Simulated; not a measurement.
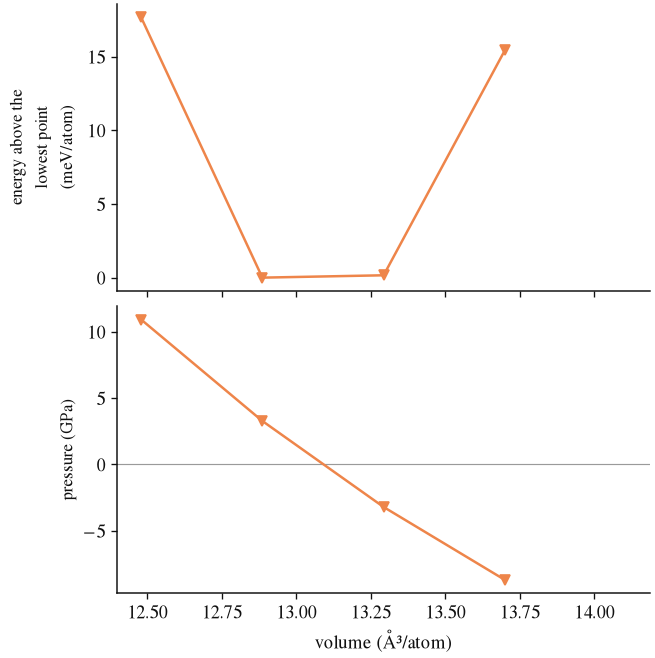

Plotted: energy above the lowest point and pressure against volume for CeO₂, space group Fm-3m (No. 225) (one of a set of cubic test structures, which need not be the stable phase).

Calculation (development build): equation of state of a cubic crystal from periodic Kohn-Sham density functional theory without spin, third-order Birch-Murnaghan fit to the free energies; pressure corrected for the finite basis. Level: HSE06.

structure type fluorite; atoms in cell 3; space group number 225; lattice centring face-centred primitive; k mesh 4×4×4; occupation method Fermi–Dirac; occupation width 0.05 eV; wave cutoff 420 eV; datasets soft-1 PAW; density tolerance 1e-10 eV; bands 16; density cutoff ratio 4; search for lower states default; exchange singularity Wigner-Seitz.

The point at volume 14.11 Å³/atom is left out of the plot. What does the calculation give there?

```json
{"volume (Å³/atom)": "14.11", "energy above the lowest point (meV/atom)": "43.7", "pressure (GPa)": "-13.3"}
```

Note: modest k-mesh, values are not fully converged in k.
